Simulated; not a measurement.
PtSe₂ (space group P-3m1, No. 164): the input geometry of an electronic-structure calculation (not necessarily at equilibrium); the starting structure was generated, so it need not be a known form of this composition.

```cif
data_structure
_symmetry_space_group_name_H-M 'P 1'
_symmetry_Int_Tables_number 1
_cell_length_a 3.7287
_cell_length_b 3.7287
_cell_length_c 5.2772
_cell_angle_alpha 90.000
_cell_angle_beta 90.000
_cell_angle_gamma 120.000
_cell_volume 63.54
loop_
_atom_site_label
_atom_site_type_symbol
_atom_site_fract_x
_atom_site_fract_y
_atom_site_fract_z
_atom_site_occupancy
Pt1 Pt 0.00000 0.00000 0.00000 1
Se1 Se 0.33333 0.66667 0.24622 1
Se2 Se 0.66667 0.33333 0.75378 1
```

Describe the stacking along c, with columns A (0, 0), B (1/3, 2/3), C (2/3, 1/3) of the hexagonal mesh.

Pt(A) – Se(B) – Se(C) (three layers in 5.28 Å).

Se layers alone: BC, the hexagonal close-packed type.

Pt: one octahedral site (per hexagonal cell). One of the two gaps between Se layers is empty, 2.68 Å wide.

Polytype symbol 1T, the symbol of a layered MX2 polytype (number of slabs in the repeat and lattice).

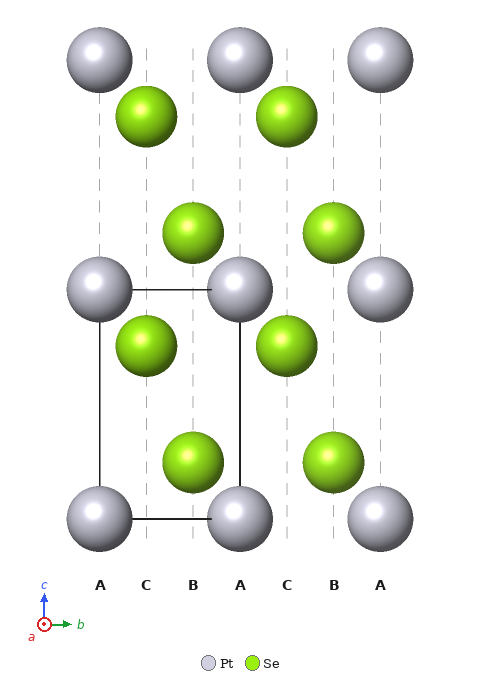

Projection along an edge of the hexagonal mesh, stacking direction c upwards. The dashed lines mark the three columns A (0, 0), B (1/3, 2/3) and C (2/3, 1/3). The sequence starts with the first layer at or above the cell's origin.

Time and hardware: the PBE single point behind this (3 atoms in its input) needed 1.1 s of wall time on 4 threads of Arm Neoverse V2. The command was `dft run input.yaml --threads 4 --pin off --max-ram 3686MiB --backend cpu --events-out ev --progress --plain --runs-dir out`. The host was shared, so the time is rough. The program was a development build.
